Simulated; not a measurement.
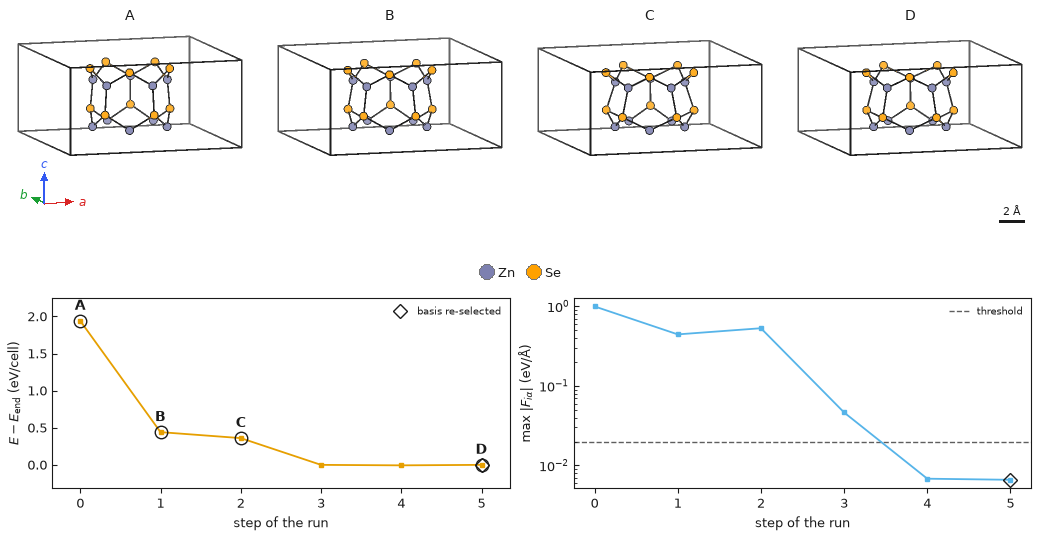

Frames of a relaxation of a wire of composition ZnSe, marked on the history of the run. The picture is a ball-and-stick view of the cell of the calculation, with the vacuum cut short, seen slightly off an axis.

Case: (5,0) tube.

Computed with an electronic-structure code, DFT PBE, scalar-relativistic, plane waves, PAW.

The input:
```yaml
crystal:
  lattice:
    - [15.2, 0.0, 0.0]
    - [0.0, 15.2, 0.0]
    - [0.0, 0.0, 7.082655258]
  atoms:
    - { symbol: Zn, position: [0.7069103268, 0.5, 0.6666666667] }
    - { symbol: Zn, position: [0.5639388073, 0.6967834146, 0.6666666667] }
    - { symbol: Zn, position: [0.6673939707, 0.6216188386, 0.1666666667] }
    - { symbol: Zn, position: [0.3326060293, 0.6216188386, 0.6666666667] }
    - { symbol: Zn, position: [0.4360611927, 0.6967834146, 0.1666666667] }
    - { symbol: Zn, position: [0.3326060293, 0.3783811614, 0.6666666667] }
    - { symbol: Zn, position: [0.2930896732, 0.5, 0.1666666667] }
    - { symbol: Zn, position: [0.5639388073, 0.3032165854, 0.6666666667] }
    - { symbol: Zn, position: [0.4360611927, 0.3032165854, 0.1666666667] }
    - { symbol: Zn, position: [0.6673939707, 0.3783811614, 0.1666666667] }
    - { symbol: Se, position: [0.6789994738, 0.6300507302, 0.8333333333] }
    - { symbol: Se, position: [0.7212555175, 0.5, 0.3333333333] }
    - { symbol: Se, position: [0.431628285, 0.7104265017, 0.8333333333] }
    - { symbol: Se, position: [0.568371715, 0.7104265017, 0.3333333333] }
    - { symbol: Se, position: [0.2787444825, 0.5, 0.8333333333] }
    - { symbol: Se, position: [0.3210005262, 0.6300507302, 0.3333333333] }
    - { symbol: Se, position: [0.431628285, 0.2895734983, 0.8333333333] }
    - { symbol: Se, position: [0.3210005262, 0.3699492698, 0.3333333333] }
    - { symbol: Se, position: [0.6789994738, 0.3699492698, 0.8333333333] }
    - { symbol: Se, position: [0.568371715, 0.2895734983, 0.3333333333] }
basis:
  ecutwfc: 420
kpoints:
  mp_grid: { grid: [1, 1, 7] }
hamiltonian:
  xc: pbe
scf:
  occupations: { method: gaussian, width: 0.05 }
output:
  forces: true
  stress: true
  eigenvalues: true
  populations: true
  write_density: true
  write_potential: true
  elf: true
  volumetric_format: npy
relax:
  adjacent_minimum: "off"
  f_tol: 0.02
  max_steps: 45
  cell: { fix: [a, b, alpha, beta, gamma], stress_tol: 0.03 }
```

Command:
```bash
dft run input.yaml --threads 4 --pin off --max-ram 11264MiB --backend cpu --events-out ev --progress --plain --runs-dir out
```

Describe the path.

Answer. The largest moves relative to the centre of the atoms, 0.31 Å, are those of 10 atoms (Se11, Se12, Se13, Se14 and others). By element the largest moves are Se 0.31 Å, Zn 0.09 Å. Along the periodic axis the drawn cell goes c 7.083 → 6.741 Å (−4.8 %). Some distances before and after: Zn10–Se12 2.341 → 2.397 Å, Zn10–Se19 2.371 → 2.410 Å. Among the angles between lasting bonds that change: Se11–Zn2–Se13 115.2° → 128.4°, Zn2–Se13–Zn5 118.0° → 107.0°, Zn2–Se13–Zn4 104.3° → 97.3°. Over 4 accepted moves (5 points after the start) the energy falls by 1.941 eV per cell of the calculation. The largest force component goes from 1 to 0.0066 eV/Å. The SCF was repeated once at an unchanged geometry on a basis and grid sized afresh for the cell, which shifted the energy by 6.7 meV per cell of the calculation at most. Energy changes below include the shifts from bases selected anew. From step 0 to 1: Se atoms move most (0.19 Å), energy −1.500 eV per cell of the calculation. From step 1 to 2: Zn atoms move most (0.19 Å), energy −80.5 meV per cell of the calculation. From step 2 to 5: Zn atoms move most (0.13 Å), energy −0.360 eV per cell of the calculation.

| step | E − E(0), meV/atom | largest force component, eV/Å | note |
| --- | --- | --- | --- |
| 0 | 0.00 | 0.9975 |  |
| 1 | -74.98 | 0.4440 |  |
| 2 | -79.01 | 0.5306 |  |
| 3 | -97.04 | 0.0463 |  |
| 4 | -97.36 | 0.0068 |  |
| 5 | -97.03 | 0.0066 | same geometry, new basis |

Time and hardware: the PBE cell relaxation behind this (20 atoms in its input) took 7.9 min of wall time on 4 threads of Arm Neoverse V1, with a peak memory of 4.4 GiB. The host was shared with other jobs. The program was a development build.
